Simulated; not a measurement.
System: antifluorite-type Rb$_{2}$Te, space group Fm-3m (No. 225), 3 atoms in the primitive cell, relaxed with r2SCAN; cubic a = 8.552 Å. Starting point: PBE, built-in PAW set, no spin polarisation, no spin-orbit coupling, 4×4×4 k mesh, 420 eV cutoff, fixed occupations. Many-body step: G0W0 with empty bands 588, screening cutoff 140 eV and frequency treatment godby needs.

In PBE the smallest gap over these k points is 1.91 eV, with direct gaps of 2.11 eV at Γ, 3.02 eV at X and 3.20 eV at W.

### What does G0W0 give?

Over the k points that were corrected, the smallest gap goes from 1.91 eV in PBE (X to Γ) to 3.33 eV in G0W0 (X to Γ), a change of +1.42 eV (+74 %). Counted from the valence top, the lowest empty level moves by +1.42 eV at Γ, +1.39 eV at X and +1.40 eV at W; over the 8 points that were corrected the shifts run from +1.39 to +1.64 eV: a spread of 0.25 eV on a mean of 1.45 eV, so one scissor shift describes this level only roughly. The quasiparticle weight (renormalisation factor) lies between 0.79 and 0.83 for the top filled and first empty levels.

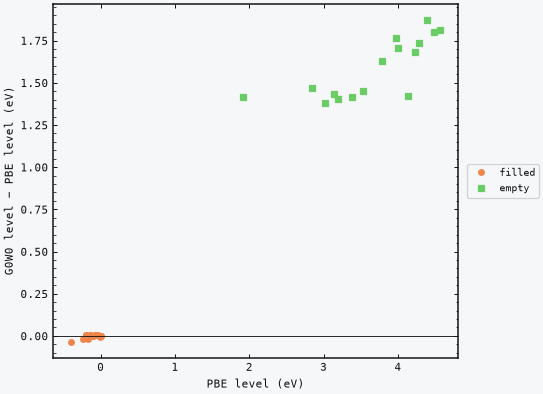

Change of each level from PBE to G0W0 against its PBE energy, both sets counted from their own valence top.

```
k point  PBE direct gap (eV)  G0W0 direct gap (eV)
      Γ                 2.11                  3.53
      X                 3.02                  4.41
      W                 3.20                  4.61
```

Spin-orbit coupling is left out, which matters for Te. The k mesh is thin for GW. The cell was built by a generator and needn't be a form met in nature. Bands, cutoffs and mesh are finite, so these values aren't at the basis limit.

Run time: the run behind this (3 atoms in its input) took 15 min of wall time on 2 threads (processor not recorded). Command: `dft run input.yaml --threads 2 --pin off --max-ram 3686MiB --backend cpu --events-out ev --progress --plain --runs-dir out`. The program was a development build.
